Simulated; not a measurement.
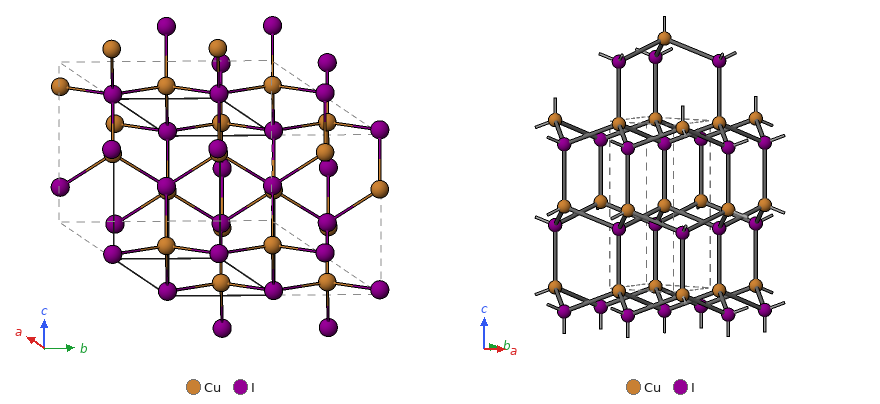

Left: the structure. Right: its underlying net. Nodes are coloured by element. Short stubs are edges that leave the cut-out.

The compound is CuI (space group P6_3mc, No. 186), taken as the input geometry of an electronic-structure calculation (not necessarily at equilibrium); the starting structure was generated, so it need not be a known form of this composition.

Bonds are taken as Cu–I below 2.9 Å; no other contact counts. Atoms with one bond or none are removed and atoms with two bonds are replaced by edges, until no such atom is left.

The result is a uninodal 4-connected, three-periodic net: Cu and I are 4-connected nodes. It is the lon net, known from lonsdaleite, wurtzite and tridymite. It is a single net, without interpenetration.

```tsv
node	links	point symbol	coordination sequence
Cu and I	4	6^6	4 12 25 44 67 96 130 170 214 264
```

The HSE06 single point behind this (4 atoms in its input) took 70 s of wall time on 4 threads of Arm Neoverse N1, with a peak memory of 1.9 GiB. The host was shared, so the time is rough. The program was a development build.
